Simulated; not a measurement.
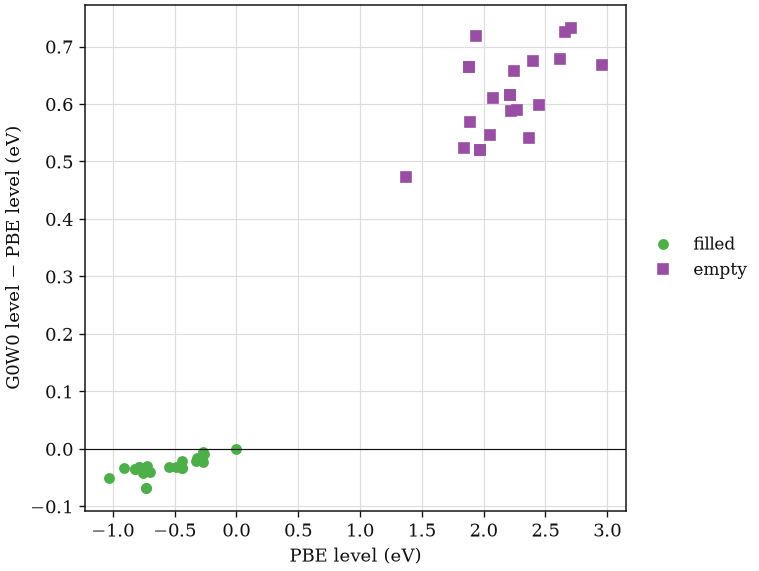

Change of each level from PBE to G0W0 against its PBE energy, both sets counted from their own valence top.

System: chalcopyrite-type CdSiP₂, space group I-42d, 8 atoms in the primitive cell, relaxed with r2SCAN; a = 5.694 Å, c = 10.484 Å (tetragonal axes). Starting point: PBE, built-in PAW set, no spin polarisation, no spin-orbit coupling, 4×4×4 k mesh, 420 eV cutoff, fixed occupations. Many-body step: G0W0 with empty bands 507, screening cutoff 120 eV and frequency treatment contour deformation.

Question: What does G0W0 do to the gap?

Answer: Over the k points that were corrected, the smallest gap goes from 1.37 eV in PBE (direct at Γ) to 1.84 eV in G0W0 (direct at Γ), a change of +0.47 eV (+35 %).

Question: Is the correction a rigid shift of the empty levels?

Answer: Counted from the valence top, the lowest empty level moves by +0.47 eV at Γ, +0.67 eV at X and +0.52 eV at Z; over the 11 points that were corrected the shifts run from +0.47 to +0.67 eV: a spread of 0.20 eV on a mean of 0.58 eV, so one scissor shift describes this level only roughly.

Question: What are the quasiparticle weights at the band edges?

Answer: The quasiparticle weight (renormalisation factor) lies between 0.75 and 0.79 for the top filled and first empty levels.

| k point | PBE direct gap (eV) | G0W0 direct gap (eV) |
| --- | --- | --- |
| Γ | 1.37 | 1.84 |
| X | 2.32 | 3.02 |
| Z | 2.70 | 3.29 |

The filled d shell of Cd makes such GW gaps lie low. The k mesh is thin for GW. Bands, cutoffs and mesh are finite, so these values aren't at the basis limit.
